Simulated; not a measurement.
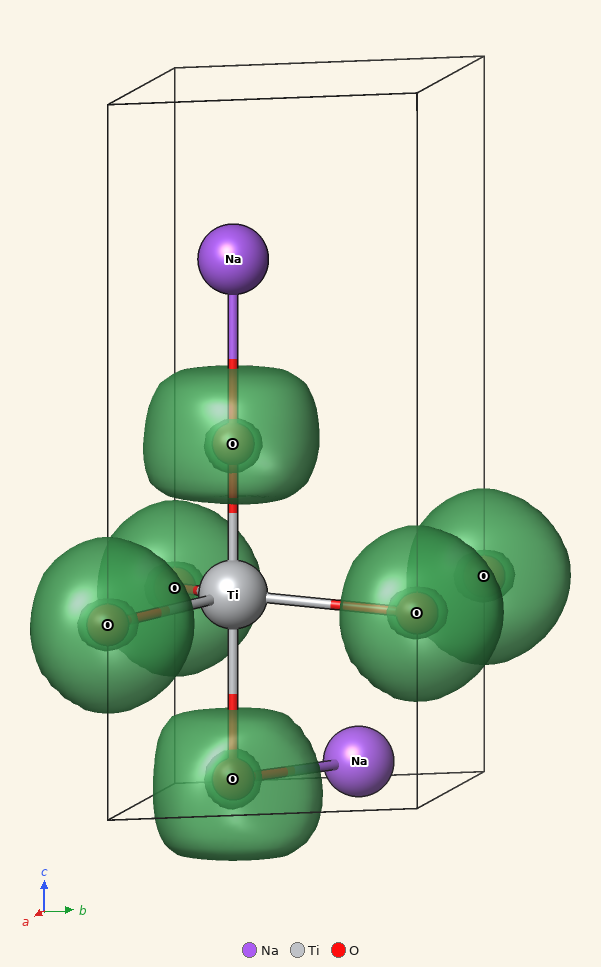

Figure. Na$_{2}$TiO$_{3}$. Isosurface of the ELF at 0.65 (green), seen slightly off an axis. Core shells and regions of very low density are left out. Sticks mark near contacts.

Space group P3m1; a structure generated by program, which may or may not match a known phase; computed without spin polarisation.

Theory: DFT PBE, scalar-relativistic, plane waves, PAW.

Core electrons are frozen (PAW), and the valence fields are smoothed inside the atomic spheres.

Input

```
crystal:
  lattice:
    - [3.6592400389, 0.0, 0.0]
    - [-1.8296200195, 3.1689948322, 0.0]
    - [0.0, 0.0, 8.0745476126]
  atoms:
    - { symbol: Na, position: [0.6666666667, 0.3333333333, 0.761584508] }
    - { symbol: Na, position: [0.3333333333, 0.6666666667, 0.0369184982] }
    - { symbol: Ti, position: [0.6666666667, 0.3333333333, 0.2926496154] }
    - { symbol: O, position: [0.0, 0.0, 0.2730632413] }
    - { symbol: O, position: [0.6666666667, 0.3333333333, 0.0348721003] }
    - { symbol: O, position: [0.6666666667, 0.3333333333, 0.5038050569] }
basis:
  ecutwfc: 420
kpoints:
  mp_grid: { grid: [12, 12, 4] }
hamiltonian:
  xc: pbe
scf:
  occupations: { method: gaussian, width: 0.02 }
output:
  forces: true
  stress: true
  eigenvalues: true
  write_density: true
  write_potential: true
  elf: true
  volumetric_format: npy
relax:
  adjacent_minimum: "off"
  f_tol: 0.01
  max_steps: 80
  cell: { stress_tol: 0.05 }
```

Run with:

```sh
dft run input.yaml --threads 1 --pin off --max-ram 2560MiB --backend cpu --events-out ev --progress --plain --runs-dir out
```

Below, planes, directions and counts refer to the conventional cell (a = 3.65 Å, b = 3.65 Å, c = 8.09 Å, α = 90.00°, β = 90.00°, γ = 120.00°).

The fields are those of the run's last geometry, not of the input's.

> Where are the electrons localised?

At this value the surface marks out three regions wrapped around O (the valence shell of each), counted in one cell of 6 atoms. Any copies at cell faces, edges or corners count once. Along the contacts the grid gives the following. Ti–O (1.71 Å): the ELF peaks at about 0.80 in the valence shell of O, 0.5 Å from its nucleus, and is about 0.30 at the midpoint. Na–O (2.09 Å): the ELF peaks at about 0.85 in the valence shell of O, 0.7 Å from its nucleus, and is about 0.20 at the midpoint (a closed-shell, largely ionic contact).

A run of the PBE cell relaxation behind this (6 atoms in its input) took 90 s (wall time) on one thread of Arm Neoverse V2, with a peak memory of 0.44 GiB. The host was shared, so the time is rough. The program was a development build.
